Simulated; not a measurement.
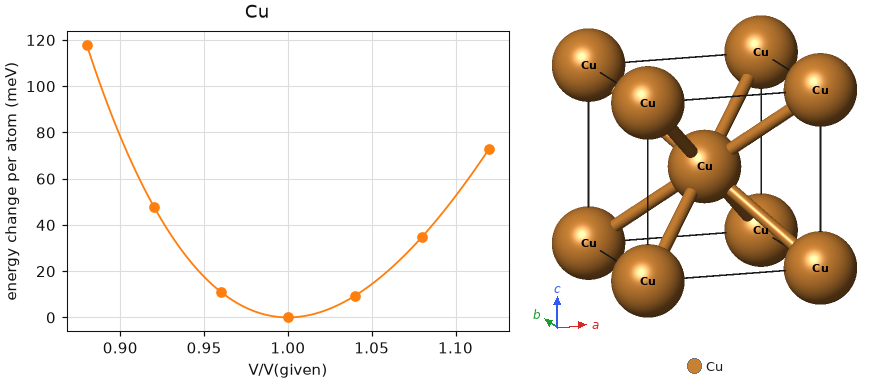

Plotted: energy change per atom against V/V(given) for Cu, space group Im-3m (No. 229). The conventional cell is drawn beside the plot.

The given structure:
```yaml
crystal:
  lattice:
    - [-1.39786, 1.39786, 1.39786]
    - [1.39786, -1.39786, 1.39786]
    - [1.39786, 1.39786, -1.39786]
  atoms:
    - { symbol: Cu, position: [0.00000, 0.00000, 0.00000] }
```

How it was computed, with an electronic-structure code: plane-wave DFT, scalar-relativistic PAW made under PBE with cores redone for the functional, no dispersion; the given relaxed cell is scaled uniformly, energy at zero smearing counts from the unscaled cell, pressure at the given Fermi-Dirac smearing is positive in compression. Level: LDA, no spin polarisation.

- wave cutoff: 420 eV
- smearing width: 0.1 eV
- k mesh: 18×18×18

V(given) is 10.93 Å³/atom.

This calculation gives: equilibrium volume 10.93 Å³/atom and bulk modulus 186 GPa.

Now the level changes from LDA to PBEsol, each curve being scaled from that level's own relaxed cell. The second calculation uses k mesh 17×17×17. What happens?

The equilibrium volume rises from 10.93 to 11.35 Å³/atom (+3.8 %) and the bulk modulus falls from 186 to 166 GPa (−11 %).

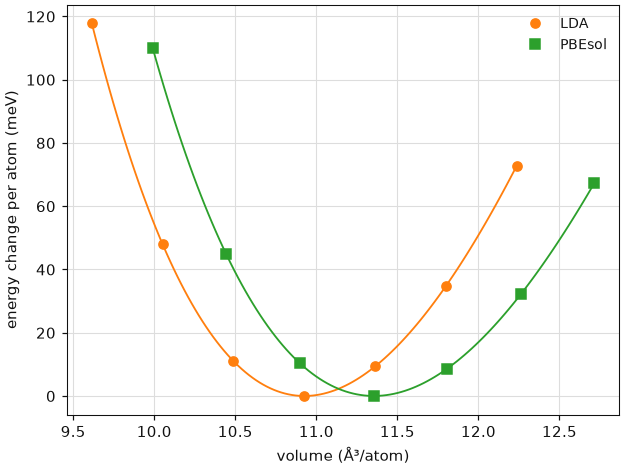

The two results together.

V0 and the bulk modulus come from third-order Birch–Murnaghan fits.

Cost: 14 timed runs behind this took 0.76 to 1.7 s of wall time each (median 1.1 s), on 2 threads of AMD EPYC 7R13 (Zen 3) or Intel Xeon 6975P-C (Granite Rapids). The hosts were shared, so the times are rough. The program was a development build.
